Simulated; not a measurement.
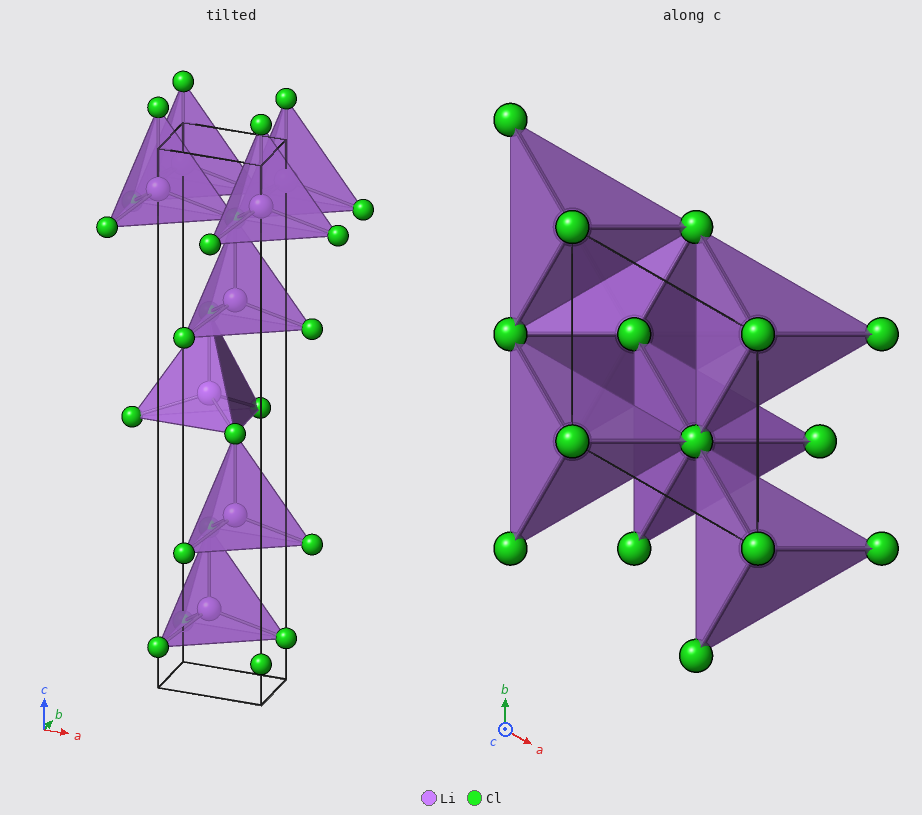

A polyhedral rendering, viewed slightly off an axis and along the c axis. The edges of the conventional unit cell are marked. Some neighbours outside the box are added.

LiCl, space group P3m1 (No. 156), a = 3.908 Å, b = 3.908 Å, c = 15.845 Å, α = 90.00°, β = 90.00°, γ = 120.00°. The initial geometry was a structure type filled with these elements by a generator (whether the compound takes this form wasn't checked). Earlier steps of the study may have refined or changed the cell and positions. It was run through an electronic-structure code as a DFT input.

This one geometry was computed with an electronic-structure code (DFT, plane waves, PAW) at three levels of theory: r2SCAN, PBEsol and PBE.

**How does the band gap change with the level of theory?**

PBEsol: a gap of 5.75 eV, direct; PBE: a gap of 5.95 eV, direct; r2SCAN: a gap of 6.61 eV, direct.

**Collect the results in a table.**

| level | cutoff (eV) | k-mesh of the run's cell | gap (eV) | pressure (GPa) |
| --- | --- | --- | --- | --- |
| r2SCAN | 500 | 6×6×2 | 6.61 | -0.6 |
| PBEsol | 420 | 6×6×2 | 5.75 | -0.9 |
| PBE | 420 | 6×6×2 | 5.95 | 0.0 |

Gaps are taken on the k-mesh, the band path or extra points of each run.

Wall-clock times with 10 atoms in the input: PBEsol single point, 3 min; PBE single point, 3.1 min; r2SCAN single point, 4.2 min. They ran on one thread of Arm Neoverse V1. This isn't a like-for-like benchmark. The hosts were shared, and the program was a development build.
